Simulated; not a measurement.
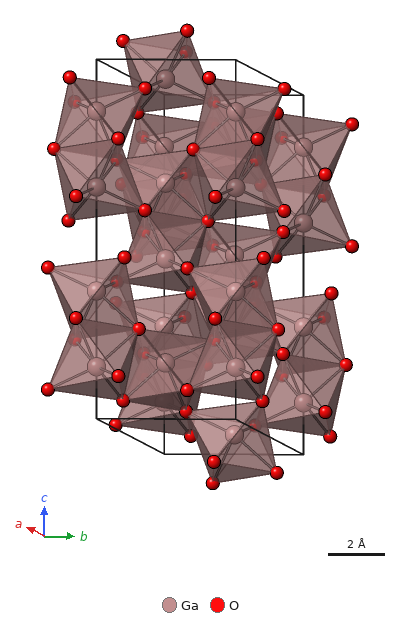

Figure 1. The input geometry (polyhedral view of the cell 3 times as large as that of the calculation, set on its symmetry axes, seen at an oblique angle; polyhedra are completed across the faces of the cell).

**Band-structure calculation of Ga2O3**

Ga2O3 (R-3c, 10 atoms in the cell), computed with DFT, r2SCAN, plane waves, PAW, no spin polarisation.

The structure was built on a prototype by a generator. The geometry comes from this level: r2SCAN.

What the program printed
```
scf.n_extra_bands = 6 over 44 filled bands (N_el = 88.0): the run solves 50 bands
Engine: dft, x86_64-unknown-linux-gnu
Pseudopotentials: kind: paw
Pseudopotential: Ga, paw, valence charge 13, recommended cutoff 500 eV (meta_gga), Ga.paw
Pseudopotential: O, paw, valence charge 6, recommended cutoff 500 eV (meta_gga), O.paw
Functional definition: r2SCAN
  parameter k0 = 0.174
  parameter k1 = 0.065
  parameter a1 = 4.9479
  exchange = r2scan_x(k0 = k0, k1 = k1, a1 = a1)
  correlation = r2scan_c
Crystal: 10 atoms, lattice volume = 96.409 Å³
Basis set: ecut = 500 eV, 2429 PW (Γ), exchange–correlation on 160×160×160 points (64 copies of the dense FFT grid, shifted against one another)
Bands: 50, of which v1, the nominal top of the filled ones, is band 44 counted from 1 (43 counted from 0)
Symmetry: 12 space group operations
Space group: R-3c (ITA 167), of the structure as read, at distance tolerance 4.6e-5 Å
k-points: 32 of 216
Non-local potential: Ga, projectors of the file, l = 0: 2, l = 1: 2, l = 2: 3, l = 3: 1
Non-local potential: O, projectors of the file, l = 0: 2, l = 1: 2, l = 2: 1
PAW form: soft (Blöchl's): semilocal exchange-correlation on the pseudo side does not see the compensation charge
PAW frozen core: Ga, regenerated for the run's functional (the file was generated under x = pbe(κ = 0.804, μ = 0.2195149727645171), c = pbe(β = 0.06672455060314922))
PAW frozen core: O, regenerated for the run's functional (the file was generated under x = pbe(κ = 0.804, μ = 0.2195149727645171), c = pbe(β = 0.06672455060314922))
PAW one-centre angular grid: Ga, 590 points (default); XC on 160 Gauss nodes
PAW one-centre angular grid: O, 302 points (default); XC on 160 Gauss nodes
Initial density: superposition of atomic densities (neutral atoms: chi_scale 0, normalization atom), corrected by the library's trained network
Initial wavefunctions: pseudopotential atomic-orbital guess
Functional: x = r2scan, c = r2scan; τ floored in thin density (d = 2e-4 eV/Å³)
SCF iter   1: F=—  HF=-18577.463521 eV  |F-HF|=—  |Δ(HF+E_count)|=         —  Δρ=1.46e-2  dr2=9.16e-2  dr2_τ=3.90e-1  ethr=1.77e-3  ⟨swp⟩=5.0  Hψ=5228  notcnv=0  defer=120
preconditioner: auto → Resta (q_TF=auto, 2.687 Å⁻¹)  ε∞=4.9  [insulator: Δε(μ)=3.534 eV  Ē_g=17.906 eV  n_scr=26 (ndim 8)  ℏωp=35.5 eV  f_vac=0.016  ε∞_Penn≈4.9]
SCF iter   2: F=—  HF=-18577.665496 eV  |F-HF|=—  |Δ(HF+E_count)|=   2.02e-1  Δρ=7.54e-3  dr2=3.10e-2  dr2_τ=1.04e-3  ethr=1.04e-4  ⟨swp⟩=2.2  Hψ=3369  notcnv=0  defer=126
SCF iter   3: F=—  HF=-18577.664972 eV  |F-HF|=—  |Δ(HF+E_count)|=   5.24e-4  Δρ=3.82e-3  dr2=4.58e-3  dr2_τ=6.61e-4  ethr=3.52e-5  ⟨swp⟩=3.0  Hψ=2985  notcnv=0  defer=128
SCF iter   4: F=—  HF=-18577.664397 eV  |F-HF|=—  |Δ(HF+E_count)|=   5.76e-4  Δρ=6.10e-4  dr2=1.81e-4  dr2_τ=5.66e-5  ethr=5.21e-6  ⟨swp⟩=2.0  Hψ=2824  notcnv=0  defer=128
SCF iter   5: F=—  HF=-18577.664472 eV  |F-HF|=—  |Δ(HF+E_count)|=   7.53e-5  Δρ=1.48e-4  dr2=1.11e-5  dr2_τ=1.50e-6  ethr=2.06e-7  ⟨swp⟩=2.0  Hψ=2952  notcnv=0  defer=91
SCF iter   6: F=—  HF=-18577.664483 eV  |F-HF|=—  |Δ(HF+E_count)|=   1.08e-5  Δρ=1.86e-5  dr2=3.09e-7  dr2_τ=1.72e-8  ethr=1.26e-8  ⟨swp⟩=2.0  Hψ=2952  notcnv=0  defer=67
SCF iter   7: F=-18577.664483 eV  HF=-18577.664483 eV  |F-HF|=6.02e-9  |Δ(HF+E_count)|=   1.29e-7  Δρ=6.81e-6  dr2=4.36e-8  dr2_τ=1.48e-9  ethr=1.14e-10  ⟨swp⟩=15.7  Hψ=11822  notcnv=0
SCF 1 converged in 7 iterations: F = -18577.664483 eV  dr2 = 4.36e-8
  greatest PAW one-centre occupation: 0.997 electrons in one spin orbital (limit 2), on the Ga atom at site 2 (counted from 0), in its partial waves of l = 2
```

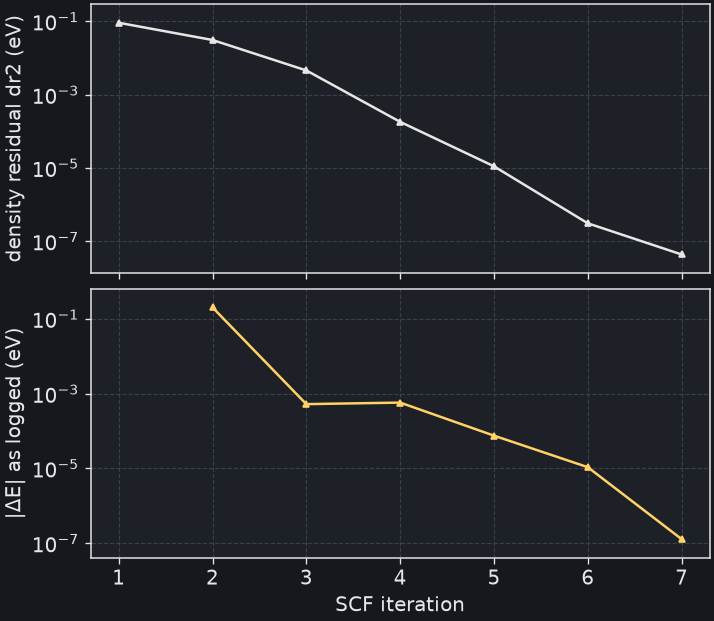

Figure 2. Convergence of the self-consistent field: density residual dr2 and size of the energy change against the SCF iteration. The residual falls at every step.

```
NSCF: frozen V_eff on 9 k-points
SCF converged after 7 iterations
Free energy (F): -18577.664483 eV
Harris-Foulkes:  -18577.664483 eV  (|F-HF|=6.02e-9)
Internal energy: -18577.664483 eV  (E = F + TS)
E sigma→0 (E₀):  -18577.664483 eV
Fermi energy:    8.802592 eV
--- Per-component energies (eV) ---
  E_band       = -47.827163
  E_kinetic    = 1528.380194
  E_local      = -8527.647597  (includes V_loc(G=0)·N_el)
  E_nonlocal   = 2032.924612
  E_hartree    = 3866.299794
  E_xc         = -684.723056
  E_vxc        = -863.677105  (∫ρ·V_xc dr)
  E_paw        = -9022.261849  (= ΣΔE_a)
  E_vpaw       = -2001.555610  (= ΣTr[D̂ρ^β])
  E_aug_tail   = 0.005836  (compensation charges beyond the density's cutoff)
  E_vtau       = 51.140351  (kinetic-family band-sum trace: ∫τ·v_τ [+ j·A + Jᵃ·Aᵃ] dr)
  E_ewald      = -7767.838492
  E_core_change = -2.803925  (= ΣΔE_core)
  E_smearing   = -0.000000  (= −TS)
  E_closure    = 0.000000  (closes the sum)
  Σ components = -18577.664483   (vs F -18577.664483, Δ=0.00e0)
--- Forces (eV/Å), atoms counted from 1 ---
  atom   1  Ga    -0.00000000    -0.00000000    -0.00492945
  atom   2  Ga     0.00000000    -0.00000000    -0.00492945
  atom   3  Ga     0.00000000    -0.00000000     0.00492945
  atom   4  Ga    -0.00000000    -0.00000000     0.00492945
  atom   5  O      0.00174619     0.00000000    -0.00000000
  atom   6  O     -0.00087310    -0.00151225    -0.00000000
  atom   7  O     -0.00174619     0.00000000     0.00000000
  atom   8  O      0.00087310    -0.00151225    -0.00000000
  atom   9  O      0.00087310     0.00151225     0.00000000
  atom  10  O     -0.00087310     0.00151225     0.00000000
  max |Σ_I F_I| component: 1.04e-17 eV/Å
--- Stress (GPa, compression-positive) ---
        0.009319       0.000000      -0.000000
       -0.000000       0.009319       0.000000
        0.000000       0.000000      -0.019471
  P = ⅓ Tr σ = -0.0003 GPa (-0.003 kbar)
--- Band table (eV; the first three rows and the last of 32) ---
  k-point 0: bands = ["-11.1156", "-9.1491", "-9.1491", "-9.1430", "-9.1126", "-9.1126", "-4.2254", "-4.2254", "-4.1400", "-4.1400", "-4.0349", "-4.0086", "-3.9603", "-3.9603", "-3.9281", "-3.9281", "-3.8730", "-3.8730", "-3.8154", "-3.7974", "-3.7941", "-3.7941", "-3.5894", "-3.5894", "-3.0115", "-3.0115", "1.6019", "2.3102", "3.4945", "3.4945", "4.5195", "4.9102", "5.1577", "5.1577", "5.4575", "7.7976", "7.7976", "8.2452", "8.2452", "8.4873", "8.4902", "8.4902", "8.5472", "8.5472", "12.3537", "16.3341", "16.4817", "18.6028", "19.9258", "19.9258"]
  k-point 1: bands = ["-10.9921", "-9.2923", "-9.1636", "-9.1620", "-9.1173", "-9.1041", "-4.2088", "-4.2063", "-4.1302", "-4.1249", "-4.0374", "-4.0130", "-3.9553", "-3.9544", "-3.9390", "-3.9365", "-3.8843", "-3.8787", "-3.8125", "-3.8004", "-3.7925", "-3.7618", "-3.6172", "-3.5857", "-3.1222", "-3.0480", "1.7634", "2.2530", "3.1314", "4.0140", "4.1785", "4.9706", "5.4841", "5.8002", "6.0699", "7.0674", "7.6790", "7.7831", "8.0355", "8.2277", "8.2734", "8.3748", "8.6158", "8.7241", "13.1694", "16.2312", "16.8418", "18.2265", "19.0099", "19.6104"]
  k-point 2: bands = ["-10.6470", "-9.6593", "-9.1982", "-9.1938", "-9.1216", "-9.1137", "-4.1717", "-4.1570", "-4.1058", "-4.0966", "-4.0442", "-4.0221", "-3.9794", "-3.9736", "-3.9373", "-3.9351", "-3.8976", "-3.8842", "-3.8365", "-3.8032", "-3.7903", "-3.7028", "-3.6146", "-3.5635", "-3.3251", "-3.1748", "2.0657", "2.5669", "2.6212", "4.0773", "4.7593", "5.4734", "5.5919", "6.2636", "6.6362", "6.7816", "7.1276", "7.1455", "7.8136", "7.8464", "8.0665", "8.1553", "8.6017", "8.7405", "14.6821", "16.1068", "16.7895", "17.4134", "18.9373", "19.2090"]
  k-point 31: bands = ["-10.2455", "-10.2455", "-9.1334", "-9.1334", "-9.1334", "-9.1334", "-4.1396", "-4.1396", "-4.1396", "-4.1396", "-4.0972", "-4.0972", "-3.9741", "-3.9741", "-3.9741", "-3.9741", "-3.8109", "-3.8109", "-3.8109", "-3.8109", "-3.7403", "-3.7403", "-3.3936", "-3.3936", "-3.3936", "-3.3936", "2.6136", "2.6136", "4.4157", "4.4157", "4.8552", "4.8552", "4.8552", "4.8552", "6.2918", "6.2918", "7.3041", "7.3041", "7.3041", "7.3041", "8.5028", "8.5028", "8.5028", "8.5028", "15.4487", "15.4487", "17.5553", "17.5553", "19.1462", "19.1462"]
```

File v_z.tsv
```
# z_ang	v_es[eV]	v_tot[eV]
# format = dft-planar-average/11
# xc	r2scan
# density_cutoff_ev	2000
# datasets	Ga=:simpson_from_first_knot:soft:shift=0	O=:simpson_from_first_knot:soft:shift=0
# lattice	2.492259928	1.438906940	4.480644207
# lattice	-2.492259928	1.438906940	4.480644207
# lattice	0.000000000	-2.877813881	4.480644207
# sites	10
# site	31	0.000000000	0.000000000	11.498579985
# site	31	0.000000000	-0.000000000	4.777613675
# site	31	0.000000000	-0.000000000	1.943352636
# site	31	0.000000000	-0.000000000	8.664318946
# site	8	0.978793767	-1.438906940	5.600805259
# site	8	-1.735526847	-0.128206797	5.600805259
# site	8	-0.978793767	1.438906940	7.841127362
# site	8	-0.756733081	-1.567113737	7.841127362
# site	8	1.735526847	0.128206797	7.841127362
# site	8	0.756733081	1.567113737	5.600805259
0.000000	4.746545e0	-7.283056e0
0.133131	4.887468e0	-7.135065e0
0.266261	5.296187e0	-6.714627e0
0.399392	5.842061e0	-6.162199e0
0.532522	6.230681e0	-5.750117e0
0.665653	6.275236e0	-5.640071e0
0.798783	6.071383e0	-5.754870e0
0.931914	5.849830e0	-5.889847e0
1.065044	5.702195e0	-5.968595e0
1.198175	5.592339e0	-6.047512e0
1.331305	5.528407e0	-6.107940e0
1.464436	5.592339e0	-6.047512e0
1.597566	5.702195e0	-5.968595e0
1.730697	5.849830e0	-5.889847e0
1.863828	6.071383e0	-5.754870e0
1.996958	6.275236e0	-5.640071e0
2.130089	6.230681e0	-5.750117e0
2.263219	5.842061e0	-6.162199e0
2.396350	5.296187e0	-6.714627e0
2.529480	4.887468e0	-7.135065e0
2.662611	4.746545e0	-7.283056e0
2.795741	4.887468e0	-7.135065e0
2.928872	5.296187e0	-6.714627e0
3.062002	5.842061e0	-6.162199e0
3.195133	6.230681e0	-5.750117e0
3.328264	6.275236e0	-5.640071e0
3.461394	6.071383e0	-5.754870e0
3.594525	5.849830e0	-5.889847e0
3.727655	5.702195e0	-5.968595e0
3.860786	5.592339e0	-6.047512e0
3.993916	5.528407e0	-6.107940e0
4.127047	5.592339e0	-6.047512e0
4.260177	5.702195e0	-5.968595e0
4.393308	5.849830e0	-5.889847e0
4.526438	6.071383e0	-5.754870e0
4.659569	6.275236e0	-5.640071e0
4.792699	6.230681e0	-5.750117e0
4.925830	5.842061e0	-6.162199e0
5.058961	5.296187e0	-6.714627e0
5.192091	4.887468e0	-7.135065e0
```

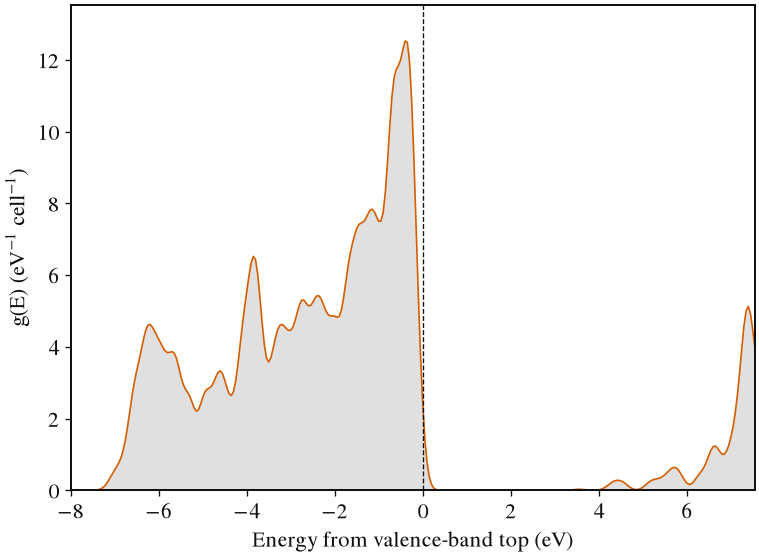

Figure 3. Density of states (the curve is built from the levels of the k mesh with Gaussians 0.3 eV wide, which also blur the band edges), with energies from the valence-band top. There is a gap of 3.55 eV on the k-point mesh. Small ripples come from the finite k-point mesh.

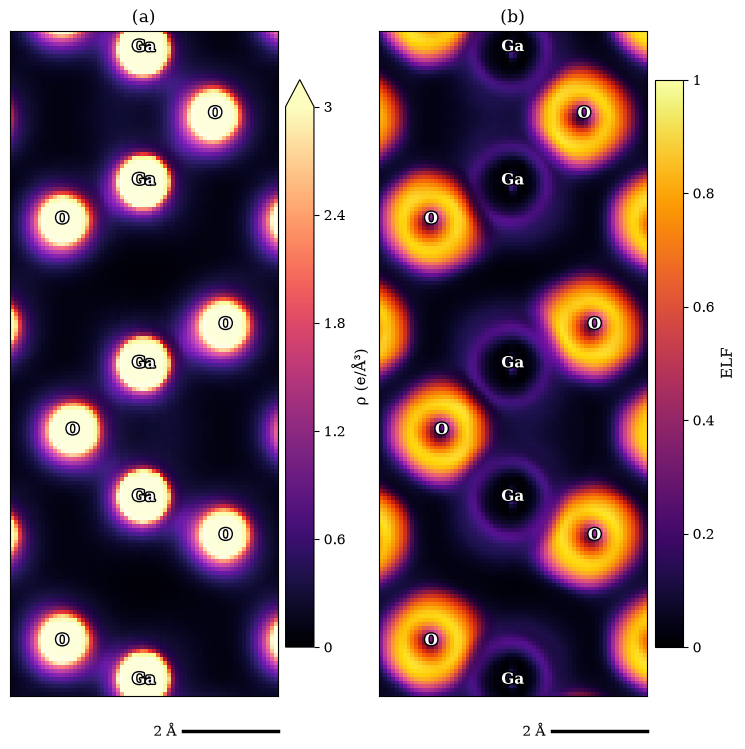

Figure 4. (a) valence pseudo-density; (b) ELF on the (010) plane of the conventional cell. The section cuts through Ga and O sites. Ga–O (1.93 Å): the density is about 0.69 e/Å³ at the midpoint; the ELF is about 0.35 at the midpoint. Ga–O (2.07 Å): the density is about 0.5 e/Å³ at the midpoint; the ELF is about 0.30 at the midpoint. Away from the nuclei the density in this plane falls to 0.03 e/Å³ at its lowest. In a PAW calculation such maps are meaningful between the atoms, not at the nuclei.

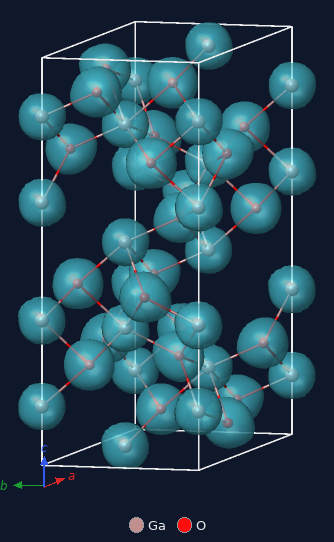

Figure 5. Isosurface of the valence charge density (pseudo) at 0.8 e/Å³ (cyan), seen at an oblique angle. Sticks mark near contacts. The outline is the cell set on symmetry axes. At this value the density breaks into separate islands; it holds about 75 % of the electrons treated as valence (semicore included). It is pinched off along the Ga–O (1.93 Å) and Ga–O (2.07 Å) contacts. On the grid the lowest density along these lines, outside the cores, is 0.67 e/Å³ (Ga–O, 1.93 Å) and 0.48 e/Å³ (Ga–O, 2.07 Å).

The run was set up as follows.

Input file
```yaml
crystal:
  lattice:
    - [2.4922599282, 1.4389069404, 4.480644207]
    - [-2.4922599282, 1.4389069404, 4.480644207]
    - [0.0, -2.8778138808, 4.480644207]
  atoms:
    - { symbol: Ga, position: [0.855426099, 0.855426099, 0.855426099] }
    - { symbol: Ga, position: [0.355426099, 0.355426099, 0.355426099] }
    - { symbol: Ga, position: [0.144573901, 0.144573901, 0.144573901] }
    - { symbol: Ga, position: [0.644573901, 0.644573901, 0.644573901] }
    - { symbol: O, position: [0.4463667103, 0.0536332897, 0.75] }
    - { symbol: O, position: [0.0536332897, 0.75, 0.4463667103] }
    - { symbol: O, position: [0.5536332897, 0.9463667103, 0.25] }
    - { symbol: O, position: [0.25, 0.5536332897, 0.9463667103] }
    - { symbol: O, position: [0.9463667103, 0.25, 0.5536332897] }
    - { symbol: O, position: [0.75, 0.4463667103, 0.0536332897] }
kpoints:
  mp_grid: { grid: [6, 6, 6] }
  band_path:
    path:
      - [0.0, 0.0, 0.0]
      - [0.5, 0.5, 0.5]
      - [0.7645800826, 0.2354199174, 0.5]
      - [0.5, -0.2354199174, 0.2354199174]
      - [0.5, 0.0, 0.0]
      - [0.3677099587, -0.3677099587, 0.0]
      - [0.6322900413, 0.0, 0.3677099587]
      - [0.5, 0.0, 0.5]
      - [0.0, 0.166667, -0.166667]
    npoints: 1
hamiltonian:
  xc: r2scan
scf:
  occupations: { method: fixed }
  n_extra_bands: 6
output:
  forces: true
  stress: true
  eigenvalues: true
  write_density: true
  write_potential: true
  elf: true
  volumetric_format: npy
```

Run as:
```bash
dft run input.yaml --threads 4 --pin off --max-ram 7372MiB --backend cpu --events-out ev --progress --plain --runs-dir out
```

Key numbers

| quantity | value |
| --- | --- |
| outcome | converged |
| space group (tolerance 0.01 Å) | R-3c (167) |
| electrons treated | 88 |
| free energy | −18577.6645 eV |
| Fermi energy | 8.803 eV |
| gap on the k-point mesh | 3.55 eV |
| pressure | 0.00 GPa |
| largest force (length of the vector) | 0.005 eV/Å |
| hardware | 4 threads of Intel Xeon (Granite Rapids), 128 GiB of memory available, shared host |
| wall time | 3.6 s (CPU time 13 s) |
| peak memory | 0.82 GiB |
